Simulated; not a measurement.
System: tetragonally strained zincblende ZnSe, space group I-4m2 (No. 119), 2 atoms in the primitive cell, relaxed with r2SCAN, then under +3 % epitaxial xy strain; a = 4.126 Å, c = 5.460 Å (tetragonal axes). Run without spin-orbit coupling: r2SCAN, built-in PAW set, 8×8×8 k mesh, 500 eV cutoff, fixed occupations. Run with it: r2SCAN, built-in PAW set, 8×8×8 k mesh, 500 eV cutoff, Fermi-Dirac smearing of 0.02 eV. Neither carries moments.

Without spin-orbit coupling the direct gap is 1.62 eV at Γ.

### What does spin-orbit coupling change near the gap?

The vertical gap goes from 1.62 to 1.55 eV at Γ. The smallest gap over all k points computed narrows from 1.62 eV (valence top at Γ, conduction bottom at Γ) to 1.55 eV.

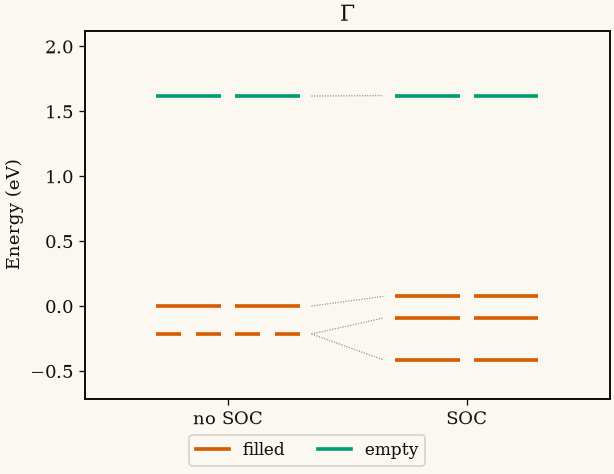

Levels at Γ, each bar one state with spin counted. Zero is the valence top without spin-orbit coupling, and the two sets are aligned on the mean of the six top valence states at Γ.

The PAW data sets were made with another functional. LDA, GGA and most meta-GGA functionals understate gaps.

Timing: of two timed runs behind this (inputs of 2 atoms), the shorter took 5.8 s of wall time and the longer 72 s, on 2 threads of AMD EPYC 7R13 (Zen 3), plus one NVIDIA H100 GPU for one of the runs. Among them: r2SCAN single point, 5.8 s on 2 threads. The hosts were shared with other jobs. The program was a development build.
